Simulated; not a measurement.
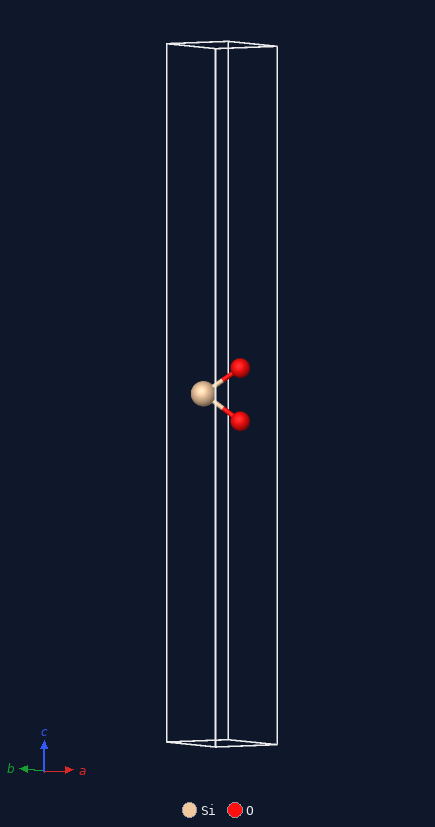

Shown here is a ball-and-stick view of the crystal, taken from the side at a slight tilt. The simulation cell is outlined; an atom on or near a face, edge or corner is repeated at each equivalent position.

SiO2, a = 2.60 Å, b = 2.63 Å, c = 28.13 Å, α = 90.00°, β = 90.00°, γ = 119.63°.

Electronic-structure method: unnamed code, DFT, PBE, plane waves, PAW. Parameters: E_cut = 420 eV, a 12×12×1 k-point grid, Fermi-Dirac smearing of 0.02 eV, no spin polarisation.

Question: Classify it as metallic or gapped, with the value.

Answer: An insulator at this level, with a gap of 3.30 eV, indirect; the smallest direct gap is 4.03 eV.

The structure was taken from a structure type filled with these elements by a generator (whether the compound takes this form wasn't checked). The cell was then strained or its atoms displaced on purpose. It was run through an electronic-structure code as a DFT input.

At this level of theory the cell isn't at rest (force components up to 0.7 eV/Å), so its distances can differ from those at equilibrium, the more so the softer the solid.

The PBE single point behind this (3 atoms in its input) took 5.2 s of wall time on 4 threads of Intel Xeon Platinum 8259CL (Skylake/Cascade Lake), with a peak memory of 0.5 GiB. The host was shared, and the program was a development build.
